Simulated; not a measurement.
**LuSb: geometry relaxation**

- system: LuSb (P-6m2, 2 atoms in the cell)
- method: DFT PBE, scalar-relativistic, plane waves, PAW, no spin polarisation

The structure was built on a prototype by a generator; it need not be a known phase. It belongs to a series of runs on one base structure; here: volume × 1.040. Figures and captions count atoms from 1; the log counts them from 0 in places.

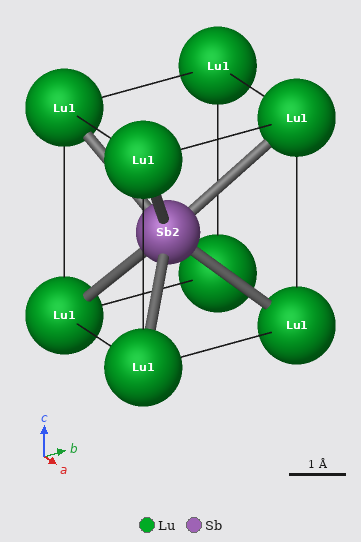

Fig. 1: The starting structure (ball-and-stick view of the cell of the calculation, seen slightly off an axis; atoms are numbered from 1 in the order of the input). An atom can appear more than once, as a periodic image.

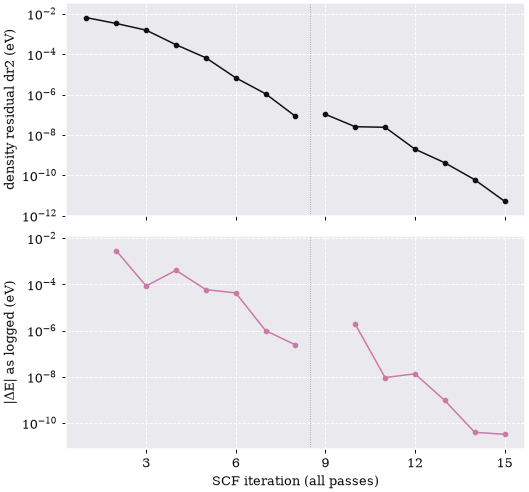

Fig. 2: Convergence of the self-consistent field: density residual dr2 and size of the energy change against the SCF iteration. The dotted lines part the SCF passes of the relaxation: geometry steps, rejected trials and re-solves on a re-selected basis. The passes take 8 and 7 iterations.

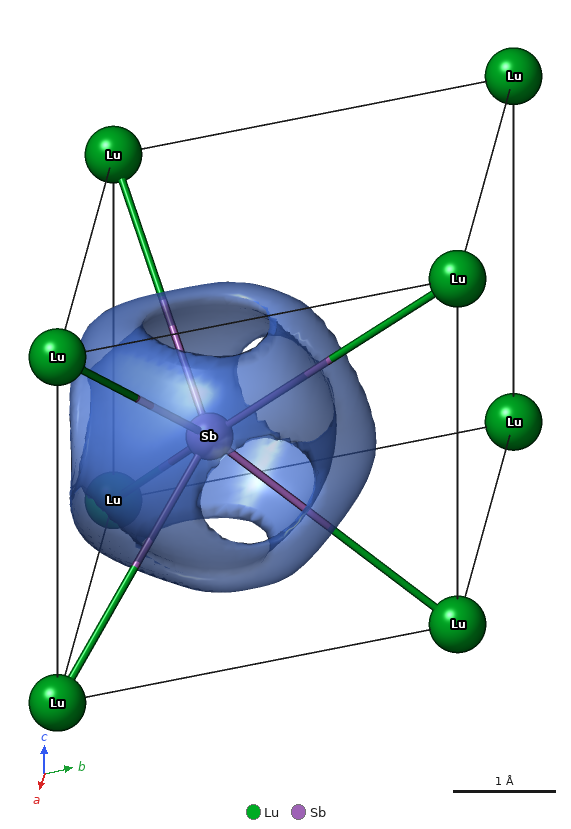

Fig. 3: Isosurface of the ELF at 0.6 (blue), seen at an oblique angle. Core shells and regions of very low density are left out. Sticks mark near contacts. The outline is the cell set on symmetry axes. Profiles from the grid: Lu–Sb (3.13 Å): the ELF is about 0.50 at the midpoint; no shared electron pair. Core electrons are frozen (PAW), so the fields are smoothed inside the atomic spheres.

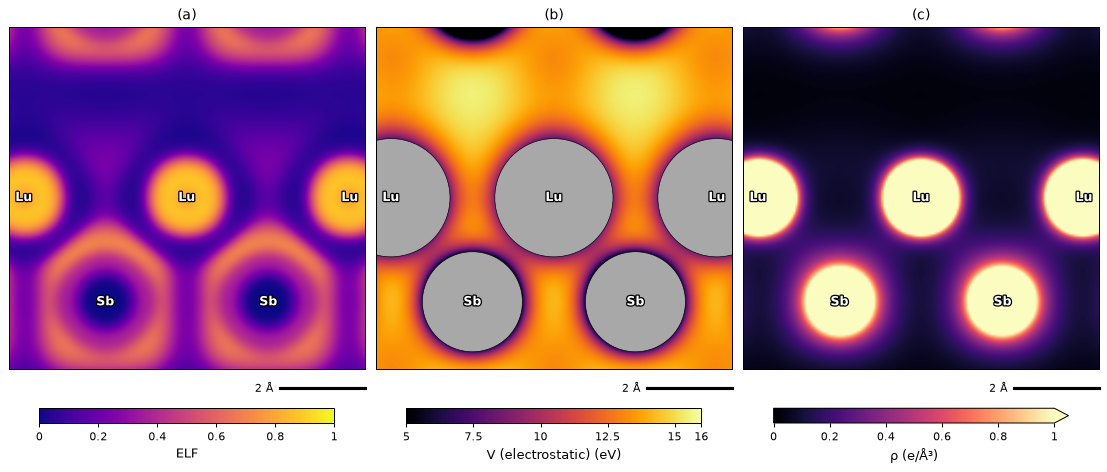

Fig. 4: (a) electron localisation function; (b) electrostatic potential energy of an electron; (c) valence electron density on the (110) plane of the conventional cell. Grey discs, where drawn, cover atomic cores. Lu–Sb (3.13 Å): ρ is about 0.22 e/Å³ halfway; the ELF is about 0.50 at the midpoint (no shared electron pair). Away from the nuclei the density in this plane falls to 0.02 e/Å³ at its lowest. The strong features right at Lu lie inside the PAW spheres (semicore, d or f shells) and say nothing about bonding. Outside the cores the potential energy rises away from the atoms and is highest about 2.5 Å from the nearest atoms; outside the discs it spans about 10 eV, and its zero is arbitrary.

The input that produced these results follows, with the program's output.

**Input file**
```yaml
crystal:
  lattice:
    - [4.2681018828, 0.0, 0.0]
    - [-2.1340509414, 3.6962846564, 0.0]
    - [0.0, 0.0, 3.8610439095]
  atoms:
    - { symbol: Lu, position: [0.0, 0.0, 0.0] }
    - { symbol: Sb, position: [0.6666666667, 0.3333333333, 0.5] }
basis:
  ecutwfc: 420
  ecutrho_ratio: 4
kpoints:
  mp_grid: { grid: [10, 10, 8] }
hamiltonian:
  xc: pbe
scf:
  occupations: { method: gaussian, width: 0.05 }
output:
  forces: true
  stress: true
  eigenvalues: true
  write_density: true
  write_potential: true
  elf: true
  volumetric_format: npy
relax:
  f_tol: 0.01
  max_steps: 40
  cell: { stress_tol: 0.1, fix: [volume] }
```

Command:
```bash
dft run input.yaml --threads 2 --pin off --max-ram 2662MiB --backend cpu --events-out ev --progress --plain --runs-dir out
```

**The program's output**
```
Engine: dft, aarch64-unknown-linux-gnu
Pseudopotentials: kind: paw
Pseudopotential: Lu, paw, valence charge 25, recommended cutoff 420 eV (normal), Lu.paw
Pseudopotential: Sb, paw, valence charge 15, recommended cutoff 420 eV (normal), Sb.paw
Functional definition: PBE
  parameter kappa = 0.804
  parameter beta = 0.06672455060314922
  exchange = pbe_x(kappa = kappa, mu = beta*pi^2/3)
  correlation = pbe_c(beta = beta)
Crystal: 2 atoms, lattice volume = 60.912 Å³
Basis set: ecut = 420 eV, 1195 PW (Γ), exchange–correlation on 60×60×54 points (8 copies of the dense FFT grid, shifted against one another)
Bands: 24, of which v1, the nominal top of the filled ones, is band 20 counted from 1 (19 counted from 0)
Symmetry: 12 space group operations
Space group: P-6m2 (ITA 187), of the structure as read, at distance tolerance 3.9e-5 Å
k-points: 70 of 800 (time reversal used)
Non-local potential: Lu, projectors of the file, l = 0: 3, l = 1: 2, l = 2: 2, l = 3: 3
Non-local potential: Sb, projectors of the file, l = 0: 2, l = 1: 2, l = 2: 2, l = 3: 2
PAW form: soft (Blöchl's): semilocal exchange-correlation on the pseudo side does not see the compensation charge
PAW one-centre angular grid: Lu, 590 points (default); XC on 64 Gauss nodes
PAW one-centre angular grid: Sb, 590 points (default); XC on 64 Gauss nodes
Initial density: superposition of atomic densities (neutral atoms: chi_scale 0, normalization atom), corrected by the library's trained network
Initial wavefunctions: pseudopotential atomic-orbital guess
Functional: x = pbe(κ = 0.804, μ = 0.2195149727645171), c = pbe(β = 0.06672455060314922)
SCF iter   1: F=—  HF=-21218.406912 eV  |F-HF|=—  |Δ(HF+E_count)|=         —  Δρ=3.16e-3  dr2=6.49e-3  ethr=1.77e-3  ⟨swp⟩=5.4  Hψ=8031  notcnv=0
preconditioner: auto → Kerker (q_TF=auto, 2.544 Å⁻¹)  [metal: Δε(μ)=0.064 eV  Ē_g=17.117 eV  σ=0.050 eV  W_gap=0.47  n_scr=20 (ndim 8)  ℏωp=29.3 eV  f_vac=0.017  D(μ)=0.44/eV (n_scr^D=0)]
SCF iter   2: F=—  HF=-21218.404021 eV  |F-HF|=—  |Δ(HF+E_count)|=   2.89e-3  Δρ=2.12e-3  dr2=3.33e-3  ethr=1.62e-5  ⟨swp⟩=2.1  Hψ=3890  notcnv=0
SCF iter   3: F=—  HF=-21218.403934 eV  |F-HF|=—  |Δ(HF+E_count)|=   8.62e-5  Δρ=1.47e-3  dr2=1.56e-3  ethr=8.32e-6  ⟨swp⟩=2.0  Hψ=2651  notcnv=0
SCF iter   4: F=—  HF=-21218.404347 eV  |F-HF|=—  |Δ(HF+E_count)|=   4.12e-4  Δρ=5.84e-4  dr2=2.96e-4  ethr=3.90e-6  ⟨swp⟩=2.7  Hψ=2920  notcnv=0
SCF iter   5: F=—  HF=-21218.404407 eV  |F-HF|=—  |Δ(HF+E_count)|=   5.97e-5  Δρ=2.88e-4  dr2=6.65e-5  ethr=7.40e-7  ⟨swp⟩=2.2  Hψ=2915  notcnv=0
SCF iter   6: F=—  HF=-21218.404450 eV  |F-HF|=—  |Δ(HF+E_count)|=   4.33e-5  Δρ=7.59e-5  dr2=6.82e-6  ethr=1.66e-7  ⟨swp⟩=2.0  Hψ=2585  notcnv=0
SCF iter   7: F=—  HF=-21218.404449 eV  |F-HF|=—  |Δ(HF+E_count)|=   1.01e-6  Δρ=3.57e-5  dr2=1.10e-6  ethr=1.71e-8  ⟨swp⟩=2.7  Hψ=3286  notcnv=0
SCF iter   8: F=-21218.404449 eV  HF=-21218.404449 eV  |F-HF|=2.01e-9  |Δ(HF+E_count)|=   2.43e-7  Δρ=1.32e-5  dr2=8.41e-8  ethr=2.50e-10  ⟨swp⟩=11.6  Hψ=18209  notcnv=0
SCF 1 converged in 8 iterations: F = -21218.404449 eV  dr2 = 8.41e-8
  greatest PAW one-centre occupation: 0.998 electrons in one spin orbital (limit 2), on the Lu atom at site 0 (counted from 0), in its partial waves of l = 0
relax step   1: F+E_penalty+E_count = -21218.40444857 eV  Δ(F+E_penalty+E_count) = +0.000e0 eV  max|allowed force component| = 4.626e-18 eV/Å  Δτ_max = 0.0000 Å  P = -2.080 GPa  Ω = 60.912 Å³  fix = [volume]  reactions: volume -2.080 GPa  (8 SCF iters, dr2 threshold 1.00e-7 eV, accepted)
Initial density: handed on by an earlier stage of this run
Initial wavefunctions: pseudopotential atomic-orbital guess (no wavefunctions were taken with the density)
iter 1 solved again at ethr=4.78e-7 eV; its pass at ethr=3.10e-3 eV (dr2=1.91e-4 eV) is discarded
SCF iter   1: F=—  HF=-21218.404451 eV  |F-HF|=—  |Δ(HF+E_count)|=         —  Δρ=1.56e-5  dr2=1.06e-7  ethr=4.78e-7  ⟨swp⟩=4.3  Hψ=14390  notcnv=0
eigensolver tolerance schedule: the retry pair's looser diagonalisation over-reported the residual by 1797.62 of it (diagonalisation noise at 0.38 of the residual, at the tolerance the schedule requests for it); recorded, not acted on — ethr = c·dr2/N_el stays at c = 1.0e-1
preconditioner: auto → Resta (q_TF=auto, 2.544 Å⁻¹)  ε∞=3.9  [insulator: Δε(μ)=0.064 eV  Ē_g=17.101 eV  σ=0.050 eV  W_gap=0.52  n_scr=20 (ndim 8)  ℏωp=29.3 eV  f_vac=0.034  D(μ)=0.51/eV (n_scr^D=0)  ε∞_Penn≈3.9]
SCF iter   2: F=—  HF=-21218.404449 eV  |F-HF|=—  |Δ(HF+E_count)|=   1.92e-6  Δρ=6.64e-6  dr2=2.58e-8  ethr=2.66e-10  ⟨swp⟩=3.7  Hψ=4973  notcnv=0
SCF iter   3: F=—  HF=-21218.404449 eV  |F-HF|=—  |Δ(HF+E_count)|=   9.32e-9  Δρ=7.33e-6  dr2=2.42e-8  ethr=6.45e-11  ⟨swp⟩=3.0  Hψ=3638  notcnv=0
SCF iter   4: F=—  HF=-21218.404449 eV  |F-HF|=—  |Δ(HF+E_count)|=   1.36e-8  Δρ=1.98e-6  dr2=2.00e-9  ethr=6.05e-11  ⟨swp⟩=2.0  Hψ=2938  notcnv=0
SCF iter   5: F=—  HF=-21218.404449 eV  |F-HF|=—  |Δ(HF+E_count)|=  9.53e-10  Δρ=7.92e-7  dr2=4.21e-10  ethr=4.99e-12  ⟨swp⟩=2.1  Hψ=3111  notcnv=0
SCF iter   6: F=—  HF=-21218.404449 eV  |F-HF|=—  |Δ(HF+E_count)|=  4.00e-11  Δρ=3.92e-7  dr2=6.13e-11  ethr=1.00e-12  ⟨swp⟩=7.5  Hψ=14173  notcnv=0
SCF iter   7: F=-21218.404449 eV  HF=-21218.404449 eV  |F-HF|=2.91e-11  |Δ(HF+E_count)|=  3.27e-11  Δρ=1.22e-7  dr2=5.27e-12  ethr=1.00e-12  ⟨swp⟩=7.9  Hψ=10655  notcnv=0
SCF 2 converged in 7 iterations: F = -21218.404449 eV  dr2 = 5.27e-12
relax step   2: F+E_penalty+E_count = -21218.40444858 eV  Δ(F+E_penalty+E_count) = -1.287e-8 eV  max|allowed force component| = 0.000e0 eV/Å  Δτ_max = 0.0000 Å  P = -2.080 GPa  Ω = 60.912 Å³  fix = [volume]  reactions: volume -2.080 GPa  stress off target by 7.26e-2 GPa on what of the cell is left free  SCF on the basis re-selected at this cell (its energy is not comparable with the rows above)  (7 SCF iters)
basis re-selected at this cell: Δ(F+E_penalty+E_count) = -1.287e-8 eV, ΔP = +0.000 GPa vs the last step (what re-selecting the basis moved, of the pressure what is left beyond the Pulay correction that the steps carried, after the strain that the cell walked since its last selection, with what the two solves' SCF thresholds leave and, on support functions, any second-order correction that the steps lacked; it is no measure of the basis error at this ecutwfc). This SCF's stress stands 7.26e-2 GPa from its target on what of the cell is left free (relax.cell.stress_tol is 1.00e-1 GPa) and its largest allowed force component is 0.00e0 eV/Å (relax.f_tol is 1.00e-2 eV/Å): within both
SCF converged after 7 iterations
Free energy (F): -21218.404449 eV
Harris-Foulkes:  -21218.404449 eV  (|F-HF|=2.91e-11)
Internal energy: -21218.403813 eV  (E = F + TS)
E sigma→0 (E₀):  -21218.404131 eV
Entropy (-TS):   -0.000635 eV (-0.318 meV/atom)
Fermi energy:    11.380489 eV
--- Per-component energies (eV) ---
  E_band       = -215.103675
  E_kinetic    = 624.311800
  E_local      = -8864.798748  (includes V_loc(G=0)·N_el)
  E_nonlocal   = 939.635642
  E_hartree    = 3791.749415
  E_xc         = -356.339895
  E_vxc        = -354.253551  (∫ρ·V_xc dr)
  E_paw        = -11950.641161  (= ΣΔE_a)
  E_vpaw       = -143.497853  (= ΣTr[D̂ρ^β])
  E_aug_tail   = 0.000033  (compensation charges beyond the density's cutoff)
  E_ewald      = -5402.320899
  E_smearing   = -0.000635  (= −TS)
  E_closure    = 0.000000  (closes the sum)
  Σ components = -21218.404449   (vs F -21218.404449, Δ=0.00e0)
--- Forces (eV/Å), atoms counted from 1 ---
  atom   1  Lu     0.00000000     0.00000000     0.00000000
  atom   2  Sb     0.00000000     0.00000000     0.00000000
  max |Σ_I F_I| component: 3.70e-17 eV/Å
--- Stress (GPa, compression-positive) ---
       -2.043494       0.000000       0.000000
        0.000000      -2.043494       0.000000
        0.000000       0.000000      -2.152450
  P = ⅓ Tr σ = -2.0798 GPa (-20.798 kbar)
--- Band table (eV; the first three rows and the last of 70) ---
  k-point 0: bands = ["-45.5190", "-16.7424", "-16.7424", "-16.7413", "-16.7402", "-16.7402", "-16.1859", "-16.1859", "-16.0513", "1.1350", "5.7070", "5.7243", "5.7579", "5.7579", "5.7632", "5.7632", "5.7719", "10.2924", "10.2924", "11.2228", "11.9015", "13.4759", "14.5405", "14.5405"]
  k-point 1: bands = ["-45.5187", "-16.7527", "-16.7527", "-16.7388", "-16.7313", "-16.7313", "-16.1840", "-16.1840", "-16.0644", "1.2894", "5.7063", "5.7243", "5.7543", "5.7543", "5.7669", "5.7669", "5.7684", "9.9770", "10.4019", "10.4019", "12.3948", "13.8498", "13.8498", "14.2136"]
  k-point 2: bands = ["-45.5180", "-16.7639", "-16.7639", "-16.7331", "-16.7233", "-16.7233", "-16.1794", "-16.1794", "-16.0959", "1.7205", "5.7018", "5.7245", "5.7474", "5.7474", "5.7618", "5.7742", "5.7742", "8.2689", "10.6861", "10.6861", "13.1273", "13.1273", "13.2738", "15.1472"]
  k-point 69: bands = ["-45.5162", "-16.8027", "-16.7491", "-16.7390", "-16.7198", "-16.7121", "-16.2335", "-16.1700", "-16.1020", "3.1010", "5.7071", "5.7178", "5.7546", "5.7660", "5.7784", "5.7806", "5.7862", "8.0311", "8.3763", "9.5701", "11.9218", "13.0057", "15.2038", "15.4766"]
--- Relaxed structure (1 steps of the walk, 1 accepted, 1 SCFs on fresh bases) ---
  F+E_penalty+E_count = -21218.40444858 eV   max|allowed force component| = 0.000e0 eV/Å   (the final SCF, on the basis selected at the relaxed cell)
  cell:  # Å, volume = 60.9123 Å³
    - [4.268101882774023, 0.0, 0.0]
    - [-2.1340509413870117, 3.6962846564224963, 0.0]
    - [0.0, 0.0, 3.8610439095]
  atoms:
    - { symbol: Lu, position: [-3.700743415524894e-17, 0.0, 0.0] }
    - { symbol: Sb, position: [0.6666666666666665, 0.3333333333333333, 0.4999999999999999] }
```

**Trajectory as extended XYZ (Å, eV, eV/Å), 2 frames, from step=1 to step=2**
```
2
Lattice="4.2681 0.0000 0.0000 -2.1341 3.6963 0.0000 0.0000 0.0000 3.8610" Properties=species:S:1:pos:R:3:forces:R:3 step=1 energy=-21218.40445 pressure_GPa=-2.08
Lu    0.0000    0.0000    0.0000    0.0000   0.0000   0.0000
Sb    2.1341    1.2321    1.9305    0.0000   0.0000   0.0000
2
Lattice="4.2681 0.0000 0.0000 -2.1341 3.6963 0.0000 0.0000 0.0000 3.8610" Properties=species:S:1:pos:R:3:forces:R:3 step=2 energy=-21218.40445 pressure_GPa=-2.08
Lu    0.0000    0.0000    0.0000    0.0000   0.0000   0.0000
Sb    2.1341    1.2321    1.9305    0.0000   0.0000   0.0000
```

**Summary**

- outcome: converged
- space group (tolerance 0.01 Å): P-6m2 (187)
- electrons treated: 40
- free energy: −21218.4044 eV
- Fermi energy: 11.380 eV
- gap on the k-point mesh: none (metallic)
- pressure: −2.08 GPa
- final volume: 60.91 Å³
- largest force (length of the vector) at the end: under 0.001 eV/Å
- final cell: a = 4.268 Å, b = 4.268 Å, c = 3.861 Å, α = 90.00°, β = 90.00°, γ = 120.00°
- hardware: 2 threads of Arm Neoverse V2, 24 GiB of memory available, shared host
- wall time: 14 s (CPU time 28 s)
- peak memory: 0.43 GiB
